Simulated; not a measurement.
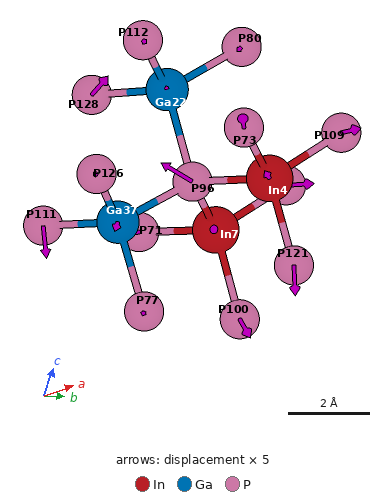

A relaxation of a crystal of In8Ga56P64 (a generated structure, set up in P1). The starting structure is drawn; purple arrows show the displacements, magnified 5 times.

A ball-and-stick model of the atoms within 4.2 Å of the atom that moves most (axes of the cell of the calculation (origin shifted)), seen from a free direction.

Computed with DFT, PBEsol, PAW, plane waves. Set-up: plane-wave cutoff 420 eV; k-point mesh 1 × 1 × 1; mesh shifted by (0.5, 0.5, 0.5); no spin polarisation; cell relaxed at fixed shape; force threshold 0.03 eV/Å; at most 80 steps.

> Atoms of which element are displaced furthest, and by how much?

Phosphorus: up to 0.19 Å, against 0.10 Å for gallium.

> What did the optimiser do to the structure, and how much energy did it gain?

After 4 geometry steps the energy has fallen by 33.3 meV per atom. Largest force component: 2.6 eV/Å at the start, 0.015 eV/Å at the end. Pressure: 0.78 GPa at the start and 0.00 GPa at the end. The atom that moves furthest relative to the cell is a P atom (0.19 Å along [−3 −2 3]). By element the largest moves are P 0.19 Å, Ga 0.10 Å, In 0.08 Å. Cell: a = b = c 15.532 → 15.537 Å (0.0 %). Volume +0.1 %. Among the contacts that change: In–P 2.312 → 2.517 Å, In–P 2.354 → 2.503 Å, In–P 2.342 → 2.488 Å, In–P 2.378 → 2.512 Å. Among the angles between lasting bonds that change: Ga–P–Ga 108.3° → 116.4°, In–P–In 108.4° → 103.7°, P–Ga–P 107.3° → 111.5°. The space group stays P1 (No. 1).

The run behind this (128 atoms in its input) took 8.5 s of wall time on one NVIDIA GB200 GPU, with 8 threads of Arm Neoverse V2. Launch command: `dft run in.yaml --threads 8 --pin off --max-ram 118750MiB --runs-dir r --events-out ev --progress --plain --backend cuda --devices 0, --max-vram 170GiB`. The host was shared with other jobs. The program was a development build.
